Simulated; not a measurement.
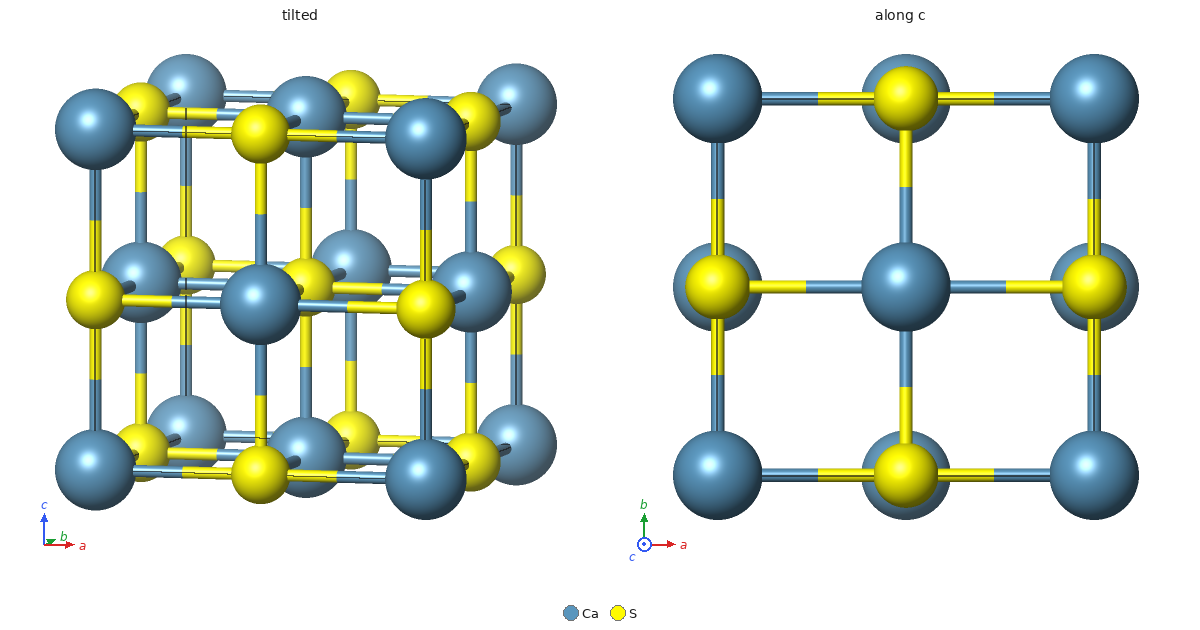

Crystal structure, ball-and-stick style, seen slightly off an axis and along the c axis. The conventional unit cell is outlined; an atom on or near a face, edge or corner is repeated at each equivalent position.

CaS, rock salt (NaCl type), space group Fm-3m (No. 225), a = 5.696 Å, b = 5.696 Å, c = 5.696 Å, α = 90.00°, β = 90.00°, γ = 90.00°. Starting structure: a structure type filled with these elements by a generator (whether the compound takes this form wasn't checked). Earlier steps of the study, as a rule a relaxation of our own, may have changed the cell and positions, so they can lie some per cent off the listed ones. The program was used for an electronic-structure calculation on it.

This one geometry was computed with an electronic-structure code (DFT, plane waves, PAW) at four levels of theory: PBE0, PBE, HSE06 and r2SCAN. It was relaxed beforehand with r2SCAN.

How does the band gap change with the level of theory?

Answer. PBE: a gap of 2.36 eV, indirect; r2SCAN: a gap of 2.80 eV, indirect; HSE06: a gap of 3.41 eV, indirect; PBE0: a gap of 4.11 eV, indirect.

Collect the results in a table.

Answer.
| level | cutoff (eV) | k-mesh of the run's cell | gap (eV) | pressure (GPa) |
| --- | --- | --- | --- | --- |
| PBE0 | 420 | 6×6×6 | 4.11 | 0.0 |
| PBE | 420 | 8×8×8 | 2.36 | 0.5 |
| HSE06 | 420 | 6×6×6 | 3.41 | 0.1 |
| r2SCAN | 500 | 8×8×8 | 2.80 | 0.0 |

Gaps are taken on the k-mesh, the band path or extra points of each run.

Wall-clock times with 2 atoms in the input: PBE band structure, 1.3 s; r2SCAN single point, 2.3 s; PBE0 single point, 39 s; HSE06 single point, 42 s. They ran on 2 threads of Arm Neoverse V1. Launch command: `dft run input.yaml --threads 2 --pin off --max-ram 2211MiB --backend cpu --events-out ev --progress --plain --runs-dir out`. This isn't a like-for-like benchmark. The hosts were shared, so the times are rough. The program was a development build.
